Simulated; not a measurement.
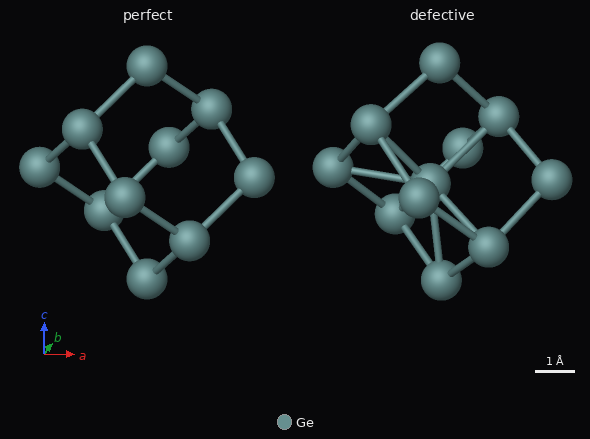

Left: perfect Ge. Right: the same region with one point defect, after relaxing the atoms in a supercell of 64 sites. Style: ball-and-stick. Shown: the atoms within 3.8 Å of one point, slightly off an axis.

These are results of an electronic-structure code, DFT, PBEsol, PAW, plane waves, not measurements. (plane-wave cutoff 420 eV; k-point mesh 1 × 1 × 1; mesh shifted by (0.25, 0.25, 0.25); no spin polarisation) Fermi-Dirac smearing of 0.01 eV. A uniform background neutralises the charged cell. The axes drawn are those of the host's conventional cell.

What kind of defect was made?

An extra germanium atom is put between the host's atoms (an interstitial).

The charge state of the cell is −2.

How does the lattice respond?

The Ge atom starts at a place that has, in the undisturbed host, about 10 Ge at 2.45 to 2.84 Å around it and ends with 7 Ge at 2.58 to 2.64 Å. Of the host's atoms, a germanium atom moves furthest from its site, by 0.29 Å. The Ge atom itself moves about 0.42 Å from where it was put, the exact value depending on how a shift of the host is counted.

Limits of the set-up: the cell is charged, on a uniform background, and energies carry no finite-size correction.

Cost: the PBEsol relaxation behind this (65 atoms in its input) took 7.2 s on one NVIDIA GB200 GPU, with 8 threads of Arm Neoverse V2. Launch command: `dft run in.yaml --threads 8 --pin off --max-ram 118750MiB --runs-dir r --events-out ev --progress --plain --backend cuda --devices 0, --max-vram 170GiB`. The machine was shared, and the program was a development build.
